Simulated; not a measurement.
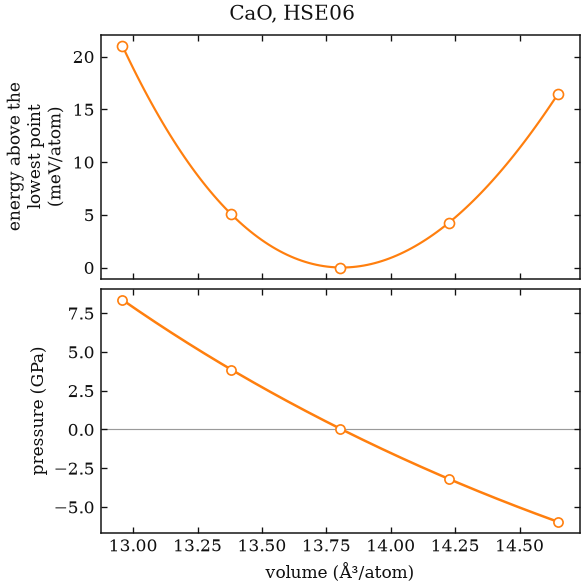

The picture above shows the energy above the lowest point and pressure against volume for CaO, space group Fm-3m (No. 225) (one of a set of cubic test structures, which need not be the stable phase).

Method: equation of state of a cubic crystal from periodic Kohn-Sham density functional theory without spin, third-order Birch-Murnaghan fit to the free energies; pressure corrected for the finite basis (development build). Level: HSE06.

```tsv
setting	value
structure type	rock salt
atoms in cell	2
space group number	225
lattice centring	face-centred primitive
k mesh	4×4×4
occupation method	Fermi–Dirac
occupation width	0.05 eV
wave cutoff	420 eV
datasets	soft-1 PAW
density tolerance	1e-10 eV
bands	12
density cutoff ratio	4
search for lower states	default
exchange singularity	Wigner-Seitz
```

**Give the fitted equation-of-state parameters.**

A third-order Birch–Murnaghan fit gives V0 = 13.81 Å³/atom, B0 = 115 GPa and B′ = 4.2.

**How does the pressure vary with volume?**

It falls from 8.4 GPa at volume 12.96 Å³/atom to −5.9 GPa at 14.65 Å³/atom, and changes sign near 13.81 Å³/atom.
